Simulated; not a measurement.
## Two runs on Ti

System: Ti (Fm-3m, 1 atom in the cell).
Method of run 1: DFT PBE, scalar-relativistic, plane waves, PAW, no spin polarisation.

The structure was made by a generator; it need not be a known phase. Text and figures count atoms from 1; the logs count them from 0 in places.

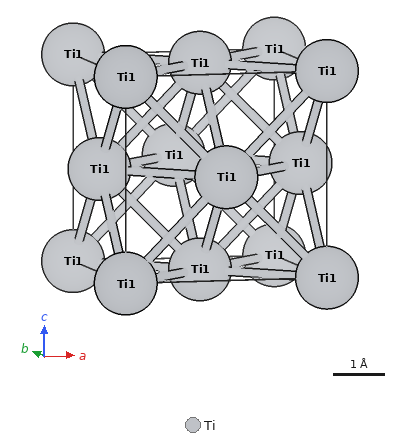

The structure as given in the input (ball-and-stick view of the cell 4 times as large as that of the calculation, set on its symmetry axes, seen slightly off an axis; atoms are numbered from 1 in the order of the input). Near neighbours in the crystal (not all of them lie inside the picture): Ti has 12 Ti at 2.91 Å.

Input, run 1:
```yaml
crystal:
  lattice:
    - [0.0, 2.0589758972, 2.0589758972]
    - [2.0589758972, 0.0, 2.0589758972]
    - [2.0589758972, 2.0589758972, 0.0]
  atoms:
    - { symbol: Ti, position: [0.0, 0.0, 0.0] }
basis:
  ecutwfc: 600
  ecutrho_ratio: 5
kpoints:
  mp_grid: { grid: [8, 8, 8] }
hamiltonian:
  xc: pbe
scf:
  occupations: { method: gaussian, width: 0.05 }
output:
  forces: true
  stress: true
  eigenvalues: true
```

Hardware: 2 threads of an x86-64 CPU, shared host.

Output, shortened to warnings, some set-up lines, iterations and results (run 1):
```
Basis set: ecut = 600 eV, 561 PW (Γ), exchange–correlation on 54×54×54 points (8 copies of the dense FFT grid, shifted against one another)
Symmetry: 48 space group operations
k-points: 29 of 512
Initial density: superposition of atomic densities (neutral atoms: chi_scale 0, normalization atom), corrected by the library's trained network
[...]
SCF iter   1: F=—  HF=-2499.607371 eV  |F-HF|=—  |Δ(HF+E_count)|=         —  Δρ=3.67e-3  dr2=1.43e-3  ethr=1.77e-3  ⟨swp⟩=4.4  Hψ=1541  notcnv=0
SCF iter   2: F=—  HF=-2499.607182 eV  |F-HF|=—  |Δ(HF+E_count)|=   1.88e-4  Δρ=1.81e-3  dr2=2.34e-4  ethr=1.19e-5  ⟨swp⟩=2.0  Hψ=574  notcnv=0  defer=4
SCF iter   3: F=—  HF=-2499.607258 eV  |F-HF|=—  |Δ(HF+E_count)|=   7.58e-5  Δρ=6.80e-4  dr2=4.85e-5  ethr=1.95e-6  ⟨swp⟩=2.6  Hψ=416  notcnv=0  defer=4
SCF iter   4: F=—  HF=-2499.607261 eV  |F-HF|=—  |Δ(HF+E_count)|=   2.59e-6  Δρ=5.60e-5  dr2=2.11e-7  ethr=4.04e-7  ⟨swp⟩=2.2  Hψ=366  notcnv=0  defer=4
SCF iter   5: F=-2499.607261 eV  HF=-2499.607261 eV  |F-HF|=6.90e-9  |Δ(HF+E_count)|=   2.65e-7  Δρ=8.56e-6  dr2=1.20e-8  ethr=1.76e-9  ⟨swp⟩=2.3  Hψ=424  notcnv=0  defer=4
SCF iter   6: F=-2499.607261 eV  HF=-2499.607261 eV  |F-HF|=6.41e-11  |Δ(HF+E_count)|=   2.07e-9  Δρ=2.17e-6  dr2=4.45e-10  ethr=1.00e-10  ⟨swp⟩=1.9  Hψ=934  notcnv=0
SCF 1 converged in 6 iterations: F = -2499.607261 eV  dr2 = 4.45e-10
SCF converged after 6 iterations
Free energy (F): -2499.607261 eV
Harris-Foulkes:  -2499.607261 eV  (|F-HF|=6.41e-11)
Internal energy: -2499.605947 eV  (E = F + TS)
E sigma→0 (E₀):  -2499.606604 eV
Entropy (-TS):   -0.001314 eV (-1.314 meV/atom)
Fermi energy:    13.238367 eV
--- Per-component energies (eV) ---
  E_band       = -158.340982
  E_kinetic    = 272.317289
  E_local      = -815.410924  (includes V_loc(G=0)·N_el)
  E_nonlocal   = 8.112929
  E_hartree    = 334.697406
  E_xc         = -97.396476
  E_vxc        = -121.842868  (∫ρ·V_xc dr)
  E_paw        = -1047.597948  (= ΣΔE_a)
  E_vpaw       = -170.912744  (= ΣTr[D̂ρ^β])
  E_aug_tail   = -0.000002  (compensation charges beyond the density's cutoff)
  E_ewald      = -1154.328221
  E_smearing   = -0.001314  (= −TS)
  E_closure    = 0.000000  (closes the sum)
  Σ components = -2499.607261   (vs F -2499.607261, Δ=0.00e0)
--- Forces (eV/Å), atoms counted from 1 ---
  atom   1  Ti    -0.00000000     0.00000000     0.00000000
  max |Σ_I F_I| component: 3.29e-32 eV/Å
--- Stress (GPa, compression-positive) ---
       -0.508913      -0.000000      -0.000000
       -0.000000      -0.508913       0.000000
       -0.000000       0.000000      -0.508913
  P = ⅓ Tr σ = -0.5089 GPa (-5.089 kbar)
```

For run 2 the input was changed thus:
```diff
-  mp_grid: { grid: [8, 8, 8] }
+  mp_grid: { grid: [18, 18, 18] }
-  xc: pbe
+  xc: r2scan
```

What does this change do to the results?

The total energies belong to different methods, so their difference says nothing on which is more stable or more accurate. The functional changes from PBE to r2SCAN. The number of SCF iterations is the same. The irreducible k-points go from 29 to 195.

Output, shortened to warnings, some set-up lines, iterations and results (run 2):
```
Basis set: ecut = 600 eV, 561 PW (Γ), exchange–correlation on 108×108×108 points (64 copies of the dense FFT grid, shifted against one another)
Symmetry: 48 space group operations
k-points: 195 of 5832
Initial density: superposition of atomic densities (neutral atoms: chi_scale 0, normalization atom), corrected by the library's trained network
[...]
SCF iter   1: F=—  HF=-2504.285340 eV  |F-HF|=—  |Δ(HF+E_count)|=         —  Δρ=1.61e-2  dr2=4.19e-2  dr2_τ=7.55e-3  ethr=1.77e-3  ⟨swp⟩=4.4  Hψ=10787  notcnv=0
SCF iter   2: F=—  HF=-2504.302156 eV  |F-HF|=—  |Δ(HF+E_count)|=   1.68e-2  Δρ=5.23e-3  dr2=3.14e-3  dr2_τ=9.55e-4  ethr=3.49e-4  ⟨swp⟩=2.8  Hψ=5297  notcnv=0  defer=17
SCF iter   3: F=—  HF=-2504.301494 eV  |F-HF|=—  |Δ(HF+E_count)|=   6.62e-4  Δρ=1.83e-3  dr2=1.83e-4  dr2_τ=7.19e-5  ethr=2.61e-5  ⟨swp⟩=3.0  Hψ=3866  notcnv=0  defer=17
SCF iter   4: F=—  HF=-2504.301921 eV  |F-HF|=—  |Δ(HF+E_count)|=   4.27e-4  Δρ=1.57e-4  dr2=1.97e-6  dr2_τ=4.74e-7  ethr=1.53e-6  ⟨swp⟩=2.0  Hψ=3032  notcnv=0  defer=17
SCF iter   5: F=—  HF=-2504.301927 eV  |F-HF|=—  |Δ(HF+E_count)|=   5.94e-6  Δρ=3.00e-5  dr2=9.43e-8  dr2_τ=9.65e-9  ethr=1.64e-8  ⟨swp⟩=2.4  Hψ=2865  notcnv=0  defer=17
SCF iter   6: F=-2504.301927 eV  HF=-2504.301927 eV  |F-HF|=6.08e-9  |Δ(HF+E_count)|=   1.24e-7  Δρ=5.14e-6  dr2=3.46e-9  dr2_τ=1.29e-9  ethr=7.86e-10  ⟨swp⟩=2.3  Hψ=7205  …
SCF 1 converged in 6 iterations: F = -2504.301927 eV  dr2 = 3.46e-9
SCF converged after 6 iterations
Free energy (F): -2504.301927 eV
Harris-Foulkes:  -2504.301927 eV  (|F-HF|=6.08e-9)
Internal energy: -2504.300403 eV  (E = F + TS)
E sigma→0 (E₀):  -2504.301165 eV
Entropy (-TS):   -0.001524 eV (-1.524 meV/atom)
Fermi energy:    13.158536 eV
--- Per-component energies (eV) ---
  E_band       = -171.625289
  E_kinetic    = 272.277679
  E_local      = -812.023972  (includes V_loc(G=0)·N_el)
  E_nonlocal   = 7.300694
  E_hartree    = 332.159189
  E_xc         = -92.744218
  E_vxc        = -132.600984  (∫ρ·V_xc dr)
  E_paw        = -1056.688095  (= ΣΔE_a)
  E_vpaw       = -180.042895  (= ΣTr[D̂ρ^β])
  E_aug_tail   = -0.000002  (compensation charges beyond the density's cutoff)
  E_vtau       = 9.147824  (kinetic-family band-sum trace: ∫τ·v_τ [+ j·A + Jᵃ·Aᵃ] dr)
  E_ewald      = -1154.328221
  E_core_change = -0.253457  (= ΣΔE_core)
  E_smearing   = -0.001524  (= −TS)
  E_closure    = 0.000000  (closes the sum)
  Σ components = -2504.301927   (vs F -2504.301927, Δ=0.00e0)
--- Forces (eV/Å), atoms counted from 1 ---
  atom   1  Ti    -0.00000000    -0.00000000     0.00000000
  max |Σ_I F_I| component: 6.57e-32 eV/Å
--- Stress (GPa, compression-positive) ---
       -0.582814       0.000000       0.000000
       -0.000000      -0.582814      -0.000000
        0.000000       0.000000      -0.582814
  P = ⅓ Tr σ = -0.5828 GPa (-5.828 kbar)
```

The two runs side by side:

| quantity | run 1 | run 2 |
| --- | --- | --- |
| outcome | converged | converged |
| free energy per atom (eV) | −2499.6073 | −2504.3019 |
| energy per atom, smearing taken to zero (eV) | −2499.6066 | −2504.3012 |
| gap on the mesh (eV) | 0.00 | 0.00 |
| pressure (GPa) | −0.51 | −0.58 |
| largest force (eV/Å) | 0.000 | 0.000 |
| SCF iterations | 6 | 6 |
| irreducible k-points | 29 | 195 |
| plane waves at Γ | 561 | 561 |
| wall time (shared host) | 0.69 s | 2.9 s |
